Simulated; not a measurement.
Structure (in its standard cell), the geometry relaxed with the program, DFT, PAW plane waves, pbe; the starting structure was generated, so it need not be a known form of this composition:

```cif
data_structure
_symmetry_space_group_name_H-M 'F-43m'
_symmetry_Int_Tables_number 216
_cell_length_a 5.1773
_cell_length_b 5.1773
_cell_length_c 5.1773
_cell_angle_alpha 90.000
_cell_angle_beta 90.000
_cell_angle_gamma 90.000
_cell_volume 138.78
loop_
_atom_site_label
_atom_site_type_symbol
_atom_site_symmetry_multiplicity
_atom_site_Wyckoff_symbol
_atom_site_fract_x
_atom_site_fract_y
_atom_site_fract_z
_atom_site_occupancy
Be1 Be 4 a 0.00000 0.00000 0.00000 1
Se1 Se 4 d 0.25000 0.25000 0.75000 1
```

Predict the [111] zone-axis pattern (300 kV, kinematic, B = 0.5 Å²).

Answer. The spots form a hexagonal net with both shortest vectors at d = 1.83 Å, 60.0° apart. They are -2 2 0 and -2 0 2. The pattern has symmetry 6mm. The lattice centring (F) removes all reflections that break h + k = 2n, h + l = 2n.

Strongest reflections with d > 0.80 Å, one of each family (|F|² from tabulated Gaussian fits of the electron scattering factors, times a small damping for the curvature of the Ewald sphere):

```tsv
hkl	d (Å)	I (strongest = 100)
2 0 -2	1.830	100
4 -2 -2	1.057	22
4 0 -4	0.915	14
```

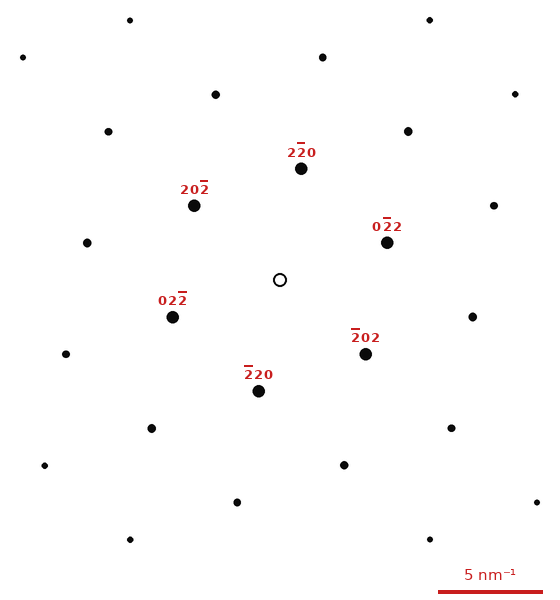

Calculated pattern, seen from the source side with [111] pointing towards the source.

Cost: the run behind this (2 atoms in its input) took 15 s of wall time on 2 threads (processor not recorded). Launch command: `dft run input.yaml --threads 2 --pin off --max-ram 2560MiB --backend cpu --events-out ev --progress --plain --runs-dir out`. The program was a development build.
